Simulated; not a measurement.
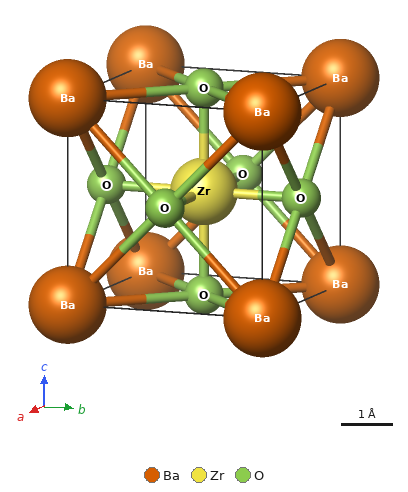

**Figure 1.** The input geometry (ball-and-stick view of the cell of the calculation, seen slightly off an axis). An atom can appear more than once, as a periodic image.

**Run report: BaZrO3, band-structure calculation**

- system: BaZrO3 (5 atoms in the cell)
- method: DFT PBE, spin-orbit coupling, plane waves, PAW

It belongs to a series of runs on one base structure; here: spin-orbit coupling: bands, spin texture, Fermi surface.

Log
```
Engine: dft, aarch64-unknown-linux-gnu
Pseudopotentials: kind: paw_fr
Pseudopotential: Ba, paw_fr, valence charge 10, recommended cutoff 420 eV (normal), Ba.paw#standard-fr
Pseudopotential: Zr, paw_fr, valence charge 12, recommended cutoff 420 eV (normal), Zr.paw#standard-fr
Pseudopotential: O, paw_fr, valence charge 6, recommended cutoff 420 eV (normal), O.paw#standard-fr
Functional definition: PBE
  parameter kappa = 0.804
  parameter beta = 0.06672455060314922
  exchange = pbe_x(kappa = kappa, mu = beta*pi^2/3)
  correlation = pbe_c(beta = beta)
non-collinear run that drives no moment, with spin-orbit: no starting moment large enough to seed its density (crystal.atoms[].spin), no starting occupations that ask for one, no magnetisation constraint and no magnetic field, so the semilocal B_xc is pinned to zero
Crystal: 5 atoms, lattice volume = 73.113 Å³
Basis set: ecut = 420 eV, 1365 PW (Γ), exchange–correlation on 60×60×60 points (8 copies of the dense FFT grid, shifted against one another)
Bands: 50, of which v1, the nominal top of the filled ones, is band 40 counted from 1 (39 counted from 0)
Symmetry: 48 space group operations + 48 with time reversal
Magnetic group: BNS 221.93 (UNI 1595), of the structure as read, at distance tolerance 4.2e-5 Å
k-points: 20 of 216
Projection manifold: j_resolved (fully-relativistic pseudo-atomic orbitals)
Non-local potential: Ba, projectors of the file, l = 0: 3, l = 1: 4, l = 2: 4, l = 3: 4
Non-local potential: Zr, projectors of the file, l = 0: 3, l = 1: 4, l = 2: 4, l = 3: 4
Non-local potential: O, projectors of the file, l = 0: 2, l = 1: 4, l = 2: 2
PAW form: soft (Blöchl's): semilocal exchange-correlation on the pseudo side does not see the compensation charge
PAW one-centre angular grid: Ba, 194 points (default); XC on 64 Gauss nodes
PAW one-centre angular grid: Zr, 590 points (default); XC on 64 Gauss nodes
PAW one-centre angular grid: O, 110 points (default); XC on 64 Gauss nodes
Initial density: superposition of atomic densities (chi_scale 0.1, normalization cell, long waves kept (reshape's long-wave potential 0.00 eV rms))
Initial wavefunctions: pseudopotential atomic-orbital guess
Functional: x = pbe(κ = 0.804, μ = 0.2195149727645171), c = pbe(β = 0.06672455060314922)
SCF iter   1: F=—  HF=-11850.351832 eV  |F-HF|=—  |Δ(HF+E_count)|=         —  Δρ=4.86e-2  dr2=1.20e0  dr2_m=0.00e0 (ungated)  ethr=3.10e-3  |M|=0.00e0 ∫|m|=0.00e0 μB  |m|>n=0.0e0 m-floor=0.0e0 τ_xc=0.0e0  β_m=0.30  ⟨swp⟩=10.9  Hψ=2838  notcnv=0
preconditioner: auto → Resta (q_TF=auto, 2.467 Å⁻¹)  ε∞=4.2  [insulator: Δε(μ)=2.880 eV  Ē_g=14.260 eV  σ=0.050 eV  W_gap=1.00  n_scr=18 (ndim 8)  ℏωp=25.3 eV  f_vac=0.000  D(μ)=0.00/eV (n_scr^D=0)  ε∞_Penn≈4.2]
spin=Noncollinear: Resta preconditioning applied to the charge; magnetization (m_x, m_y, m_z) channels mix plain (no charge-response kernel on spin).
SCF iter   2: F=—  HF=-11850.264912 eV  |F-HF|=—  |Δ(HF+E_count)|=   8.69e-2  Δρ=3.14e-2  dr2=5.70e-1  dr2_m=0.00e0 (ungated)  ethr=3.00e-3  |M|=0.00e0 ∫|m|=0.00e0 μB  |m|>n=0.0e0 m-floor=0.0e0 τ_xc=0.0e0  β_m=0.58  ⟨swp⟩=1.9  Hψ=640  notcnv=0  defer=66
SCF iter   3: F=—  HF=-11850.268805 eV  |F-HF|=—  |Δ(HF+E_count)|=   3.89e-3  Δρ=1.31e-2  dr2=8.61e-2  dr2_m=0.00e0 (ungated)  ethr=1.43e-3  |M|=0.00e0 ∫|m|=0.00e0 μB  |m|>n=0.0e0 m-floor=0.0e0 τ_xc=0.0e0  β_m=0.57  ⟨swp⟩=3.0  Hψ=942  notcnv=0  defer=70
SCF iter   4: F=—  HF=-11850.270815 eV  |F-HF|=—  |Δ(HF+E_count)|=   2.01e-3  Δρ=3.01e-3  dr2=3.54e-3  dr2_m=0.00e0 (ungated)  ethr=2.15e-4  |M|=0.00e0 ∫|m|=0.00e0 μB  |m|>n=0.0e0 m-floor=0.0e0 τ_xc=0.0e0  β_m=0.79  ⟨swp⟩=2.8  Hψ=836  notcnv=0  defer=70
SCF iter   5: F=—  HF=-11850.274845 eV  |F-HF|=—  |Δ(HF+E_count)|=   4.03e-3  Δρ=3.69e-4  dr2=5.92e-5  dr2_m=0.00e0 (ungated)  ethr=8.84e-6  |M|=0.00e0 ∫|m|=0.00e0 μB  |m|>n=0.0e0 m-floor=0.0e0 τ_xc=0.0e0  β_m=0.86  ⟨swp⟩=2.0  Hψ=894  notcnv=0  defer=70
SCF iter   6: F=—  HF=-11850.274960 eV  |F-HF|=—  |Δ(HF+E_count)|=   1.16e-4  Δρ=9.80e-5  dr2=7.40e-6  dr2_m=0.00e0 (ungated)  ethr=1.48e-7  |M|=0.00e0 ∫|m|=0.00e0 μB  |m|>n=0.0e0 m-floor=0.0e0 τ_xc=0.0e0  β_m=0.93  ⟨swp⟩=2.1  Hψ=822  notcnv=0  defer=70
SCF iter   7: F=—  HF=-11850.274975 eV  |F-HF|=—  |Δ(HF+E_count)|=   1.51e-5  Δρ=2.10e-5  dr2=4.46e-7  dr2_m=0.00e0 (ungated)  ethr=1.85e-8  |M|=0.00e0 ∫|m|=0.00e0 μB  |m|>n=0.0e0 m-floor=0.0e0 τ_xc=0.0e0  β_m=0.96  ⟨swp⟩=2.0  Hψ=742  notcnv=0  defer=70
SCF iter   8: F=—  HF=-11850.274975 eV  |F-HF|=—  |Δ(HF+E_count)|=   7.50e-7  Δρ=3.62e-6  dr2=6.98e-9  dr2_m=0.00e0 (ungated)  ethr=1.11e-9  |M|=0.00e0 ∫|m|=0.00e0 μB  |m|>n=0.0e0 m-floor=0.0e0 τ_xc=0.0e0  β_m=0.98  ⟨swp⟩=2.0  Hψ=814  notcnv=0  defer=70
SCF iter   9: F=—  HF=-11850.274975 eV  |F-HF|=—  |Δ(HF+E_count)|=   8.00e-9  Δρ=4.10e-7  dr2=5.96e-11  dr2_m=0.00e0 (ungated)  ethr=1.74e-11  |M|=0.00e0 ∫|m|=0.00e0 μB  |m|>n=0.0e0 m-floor=0.0e0 τ_xc=0.0e0  β_m=0.99  ⟨swp⟩=2.0  Hψ=851  notcnv=0  defer=70
SCF iter  10: F=-11850.274975 eV  HF=-11850.274975 eV  |F-HF|=3.64e-12  |Δ(HF+E_count)|=  1.16e-10  Δρ=5.81e-8  dr2=1.98e-12  dr2_m=0.00e0 (ungated)  ethr=1.00e-12  |M|=0.00e0 ∫|m|=0.00e0 μB  |m|>n=0.0e0 m-floor=0.0e0 τ_xc=0.0e0  ⟨swp⟩=13.9  Hψ=2939  notcnv=0
SCF 1 converged in 10 iterations: F = -11850.274975 eV  dr2 = 1.98e-12
  greatest PAW one-centre occupation: 0.995 electrons in one spin orbital (limit 2), on the Zr atom at site 1 (counted from 0), in its partial waves of l = 0
```

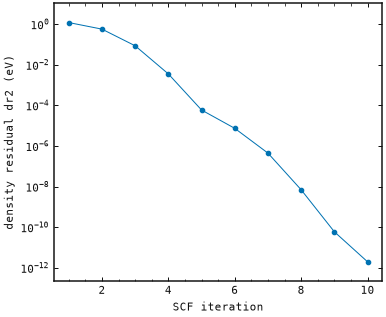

**Figure 2.** Convergence of the self-consistent field: density residual dr2 against the SCF iteration. The residual falls at every step.

```
NSCF: frozen V_eff on 62 k-points
NSCF: frozen V_eff on 35 k-points
SCF converged after 10 iterations
Magnetization: |M| = 0.0000 μB,  M = (+0.0000, +0.0000, +0.0000) μB
Absolute magnetization: 0.0000 μB (∫|m|)
  site 0: m = (+0.0000, +0.0000, +0.0000) μB, |m| = 0.0000 μB  (R = 1.22 Å)
  site 1: m = (+0.0000, +0.0000, +0.0000) μB, |m| = 0.0000 μB  (R = 0.86 Å)
  site 2: m = (+0.0000, +0.0000, +0.0000) μB, |m| = 0.0000 μB  (R = 0.86 Å)
  site 3: m = (+0.0000, +0.0000, +0.0000) μB, |m| = 0.0000 μB  (R = 0.86 Å)
  site 4: m = (+0.0000, +0.0000, +0.0000) μB, |m| = 0.0000 μB  (R = 0.86 Å)
Free energy (F): -11850.274975 eV
Harris-Foulkes:  -11850.274975 eV  (|F-HF|=3.64e-12)
Internal energy: -11850.274975 eV  (E = F + TS)
E sigma→0 (E₀):  -11850.274975 eV
Fermi energy:    11.540449 eV
--- Per-component energies (eV) ---
  E_band       = -87.338497
  E_kinetic    = 1034.927704
  E_local      = -1932.668913  (includes V_loc(G=0)·N_el)
  E_nonlocal   = 276.032581
  E_hartree    = 685.961847
  E_xc         = -556.505504
  E_vxc        = -616.018638  (∫ρ·V_xc dr)
  E_paw        = -8657.916678  (= ΣΔE_a)
  E_vpaw       = -221.542366  (= ΣTr[D̂ρ^β])
  E_aug_tail   = 0.007401  (compensation charges beyond the density's cutoff)
  E_ewald      = -2700.113413
  E_smearing   = -0.000000  (= −TS)
  E_closure    = 0.000000  (closes the sum)
  Σ components = -11850.274975   (vs F -11850.274975, Δ=0.00e0)
--- Forces (eV/Å), atoms counted from 1 ---
  atom   1  Ba    -0.00000000     0.00000000    -0.00000000
  atom   2  Zr     0.00000000     0.00000000     0.00000000
  atom   3  O      0.00000000     0.00000000    -0.00000000
  atom   4  O      0.00000000    -0.00000000     0.00000000
  atom   5  O      0.00000000    -0.00000000    -0.00000000
  max |Σ_I F_I| component: 6.25e-29 eV/Å
--- Stress (GPa, compression-positive) ---
        5.242268      -0.000000       0.000000
        0.000000       5.242268       0.000000
        0.000000       0.000000       5.242268
  P = ⅓ Tr σ = 5.2423 GPa (52.423 kbar)
--- Band table (eV; the first three rows and the last of 20) ---
  k-point 0: bands = ["-36.9992", "-36.9992", "-16.3584", "-16.3584", "-15.1931", "-15.1931", "-14.6406", "-14.6406", "-14.6406", "-14.6406", "-6.4254", "-6.4254", "-6.1569", "-6.1569", "-6.1569", "-6.1569", "-1.7555", "-1.7555", "0.2317", "0.2317", "0.2317", "0.2317", "8.3034", "8.3034", "8.6089", "8.6089", "8.6089", "8.6089", "8.9091", "8.9091", "8.9091", "8.9091", "8.9235", "8.9235", "9.6500", "9.6500", "9.7773", "9.7773", "9.7773", "9.7773", "13.1535", "13.1535", "13.1535", "13.1535", "13.2330", "13.2330", "14.6864", "14.6864", "14.6864", "14.6864"]
  k-point 1: bands = ["-36.9984", "-36.9984", "-16.3778", "-16.3778", "-15.1953", "-15.1953", "-14.6680", "-14.6680", "-14.6386", "-14.6386", "-6.4365", "-6.4365", "-6.1513", "-6.1513", "-5.9631", "-5.9631", "-1.7256", "-1.7256", "0.2519", "0.2519", "0.2709", "0.2709", "8.0126", "8.0126", "8.3679", "8.3679", "8.5022", "8.5022", "8.6666", "8.6666", "8.6869", "8.6869", "8.7307", "8.7307", "9.0803", "9.0803", "9.6077", "9.6077", "9.6934", "9.6934", "13.2599", "13.2599", "13.7554", "13.7554", "13.8129", "13.8129", "15.1041", "15.1041", "15.1203", "15.1203"]
  k-point 2: bands = ["-36.9968", "-36.9968", "-16.4186", "-16.4186", "-15.2048", "-15.2048", "-14.7098", "-14.7098", "-14.6345", "-14.6345", "-6.5495", "-6.5495", "-6.1402", "-6.1402", "-5.4504", "-5.4504", "-1.6678", "-1.6678", "0.2928", "0.2928", "0.3501", "0.3501", "6.8918", "6.8918", "8.1256", "8.1256", "8.2212", "8.2212", "8.2847", "8.2847", "8.3696", "8.3696", "8.4016", "8.4016", "8.4103", "8.4103", "9.4957", "9.4957", "9.5904", "9.5904", "13.4459", "13.4459", "14.9649", "14.9649", "15.0286", "15.0286", "15.9777", "15.9777", "16.1088", "16.1088"]
  k-point 19: bands = ["-36.9896", "-36.9896", "-16.5407", "-16.5407", "-15.0565", "-15.0565", "-14.9146", "-14.9146", "-14.9146", "-14.9146", "-5.3227", "-5.3227", "-5.1213", "-5.1213", "-5.1213", "-5.1213", "-2.1390", "-2.1390", "-0.3430", "-0.3430", "-0.3430", "-0.3430", "6.1957", "6.1957", "6.1957", "6.1957", "6.4553", "6.4553", "7.2030", "7.2030", "7.5464", "7.5464", "7.5464", "7.5464", "9.9097", "9.9097", "9.9274", "9.9274", "9.9274", "9.9274", "16.0076", "16.0076", "16.0076", "16.0076", "16.0599", "16.0599", "16.9502", "16.9502", "16.9502", "16.9502"]
--- Löwdin populations: 5 sites ---
  site symbol       q [e]
     0     Ba      8.2026
     1     Zr     10.7917
     2      O      6.8758
     3      O      6.8758
     4      O      6.8758
  spilling = 0.009461 (of n_electrons = 40.000000)
--- Fermi surface from the table of eigenstates not read: on its mesh, or on one of the eight of every second point, the electrons fill whole bands (an insulator's do; a metal wants a denser output.eigenstates.nscf_kmesh) ---
```

File populations.tsv
```
# site	symbol	l	j	q
# orbitals = lowdin
# n_electrons = 40.000000
# spilling = 0.009461
0	Ba	0_5S	0.5	1.926687
0	Ba	0_6S	0.5	0.333117
0	Ba	1_5P	0.5	1.983427
0	Ba	1_5P	1.5	3.959359
1	Zr	0_4S	0.5	1.939522
1	Zr	0_5S	0.5	0.469351
1	Zr	1_4P	0.5	1.994015
1	Zr	1_4P	1.5	3.986762
1	Zr	2_4D	1.5	0.965090
1	Zr	2_4D	2.5	1.436934
2	O	0_2S	0.5	1.763060
2	O	1_2P	0.5	1.707205
2	O	1_2P	1.5	3.405507
3	O	0_2S	0.5	1.763060
3	O	1_2P	0.5	1.707205
3	O	1_2P	1.5	3.405507
4	O	0_2S	0.5	1.763060
4	O	1_2P	0.5	1.707205
4	O	1_2P	1.5	3.405507
```

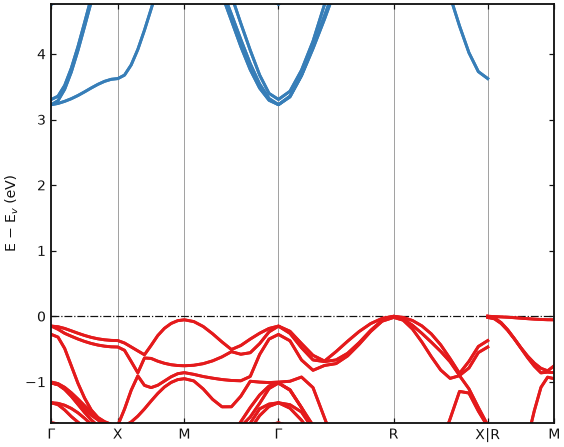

**Figure 3.** Band structure along Γ–X–M–Γ–R–X|R–M, with energies from the valence-band top. There is a gap of 3.23 eV on this path, indirect, from R to Γ.

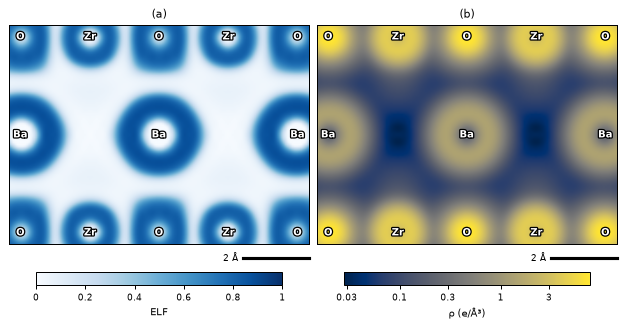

**Figure 4.** (a) electron localisation function; (b) valence electron density on the (011̄) plane of the conventional cell. Atoms in the plane: Ba, Zr and O. Zr–O (2.09 Å): ρ is about 0.68 e/Å³ halfway; the ELF peaks at about 0.85 in the valence shell of O, 0.6 Å from its nucleus, and drops to about 0.20 between the two atoms. Ba–O (2.96 Å): ρ at the midpoint is about 0.15 e/Å³; the ELF is about 0.10 at the midpoint (two separate closed shells). Away from the nuclei the density in this plane falls to 0.03 e/Å³ at its lowest. The strong features right at Ba and Zr lie inside the PAW spheres (semicore, d or f shells) and say nothing about bonding. In a PAW calculation such maps are meaningful between the atoms, not at the nuclei.

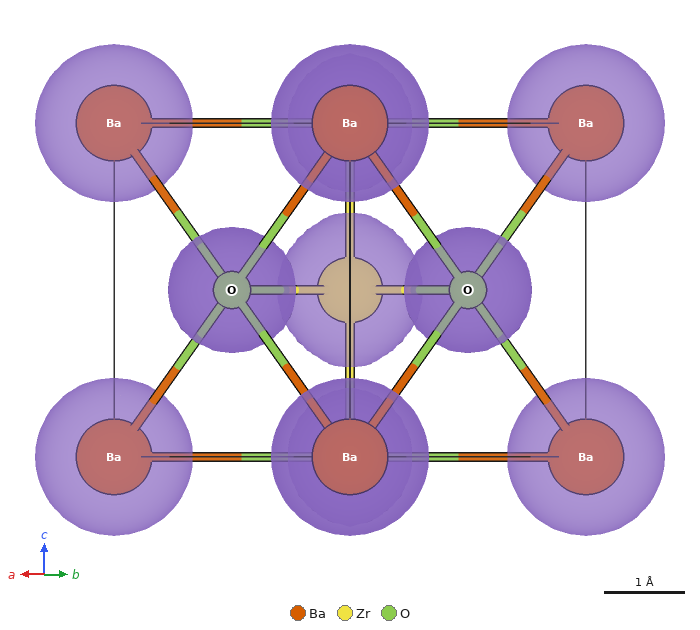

**Figure 5.** Isosurface of the valence electron density at 0.8 e/Å³ (purple), seen along [110]. Sticks mark near contacts. The outline is the cell set on symmetry axes. At this value the density breaks into separate islands; it holds about 65 % of the electrons treated as valence (semicore included). It is pinched off along the Zr–O (2.09 Å) and Ba–O (2.96 Å) contacts. On the grid the lowest density along these lines, outside the cores, is 0.66 e/Å³ (Zr–O, 2.09 Å) and 0.14 e/Å³ (Ba–O, 2.96 Å).

This output came from the following input.

The input
```yaml
crystal:
  lattice:
    - [4.1815040793, 0.0, 0.0]
    - [0.0, 4.1815040793, 0.0]
    - [0.0, 0.0, 4.1815040793]
  atoms:
    - { symbol: Ba, position: [0.0, 0.0, 0.0] }
    - { symbol: Zr, position: [0.5, 0.5, 0.5] }
    - { symbol: O, position: [0.0, 0.5, 0.5] }
    - { symbol: O, position: [0.5, 0.5, 0.0] }
    - { symbol: O, position: [0.5, 0.0, 0.5] }
basis:
  ecutwfc: 420
  ecutrho_ratio: 4
kpoints:
  mp_grid: { grid: [6, 6, 6] }
  band_path:
    path:
      - [[0.0, 0.0, 0.0], [0.0, 0.5, 0.0], [0.5, 0.5, 0.0], [0.0, 0.0, 0.0], [0.5, 0.5, 0.5], [0.0, 0.5, 0.0]]
      - [[0.5, 0.5, 0.5], [0.5, 0.5, 0.0]]
    npoints: 10
hamiltonian:
  xc: pbe
scf:
  occupations: { method: gaussian, width: 0.05 }
output:
  forces: true
  stress: true
  eigenvalues: true
  populations: true
  eigenstates:
    nscf_kmesh: { grid: [8, 8, 8] }
    de_dk: true
    e_range: [-2.5, 5.756908630665]
  write_density: true
  write_potential: true
  elf: true
  volumetric_format: npy
magnetization:
  noncollinear: true
  spin_orbit: true
```

Launched with:
```bash
dft run input.yaml --threads 8 --pin off --max-ram 15360MiB --backend cpu --events-out ev --progress --plain --runs-dir out
```

Key numbers

| quantity | value |
| --- | --- |
| outcome | converged |
| space group (tolerance 0.01 Å) | Pm-3m (221) |
| electrons treated | 40 |
| free energy | −11850.2750 eV |
| Fermi energy | 11.540 eV |
| gap on the k-point mesh | 3.23 eV |
| gap on the band path | 3.23 eV |
| net moment of the cell | 0.00 μB |
| integrated absolute moment | 0.00 μB |
| pressure | 5.24 GPa |
| largest force (length of the vector) | under 0.001 eV/Å |
| hardware | 8 threads of Arm Neoverse V2, 24 GiB of memory available, shared host |
| wall time | 12 s (CPU time 90 s) |
| peak memory | 0.91 GiB |

Notes

The cell is under a pressure of 5.2 GPa at this level, so it is not at its volume of zero pressure.
